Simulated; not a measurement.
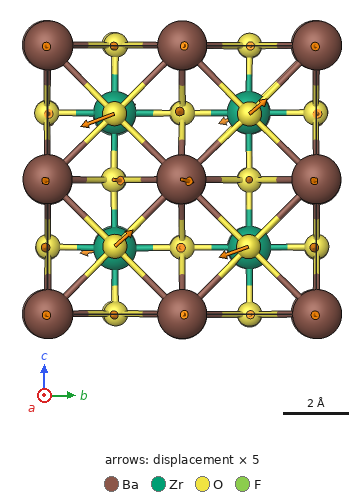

This is a relaxation of a defect cell of composition Ba8Zr8O23F (cell charge −1). The starting structure is drawn; orange arrows show the displacements, magnified 5 times.

Style: ball-and-stick. Shown: the cell of the calculation, along the a axis.

Level of theory: DFT, PBEsol, PAW, plane waves. (plane-wave cutoff 420 eV; k-point mesh 1 × 1 × 1; mesh shifted by (0.25, 0.25, 0.25); no spin polarisation; atoms relaxed in a fixed cell; force threshold 0.03 eV/Å; at most 80 steps)

**What happened in the run?**

The energy falls by 0.868 eV per cell of the calculation in 7 geometry steps. Largest force component: 4.3 eV/Å at the start, 0.027 eV/Å at the end. The atom that moves furthest is an O atom (0.23 Å along [0 −3 −1]). Largest moves by element: O 0.23 Å, Zr 0.14 Å, Ba 0.12 Å, F 0.08 Å. The lattice vectors keep their values. Some distances before and after: Ba–O 2.945 → 3.195 Å, Ba–O 2.964 → 2.736 Å, Ba–O 2.993 → 3.220 Å, Ba–O 2.936 → 3.151 Å. Bond angles that change, for instance: Zr–O–Zr 179.6° → 165.0°, Zr–O–Zr 179.0° → 167.3°, Zr–O–Zr 177.5° → 166.3°. Cost: 5.4 s on 1 × NVIDIA GB200 with 8 threads of Arm Neoverse-V2, peak memory 1.7 GiB.

Limits of the set-up: the periodic images lie only 8.4 Å apart, so the values are limited by the cell's size; the cell is charged, on a uniform background, and energies carry no finite-size correction.
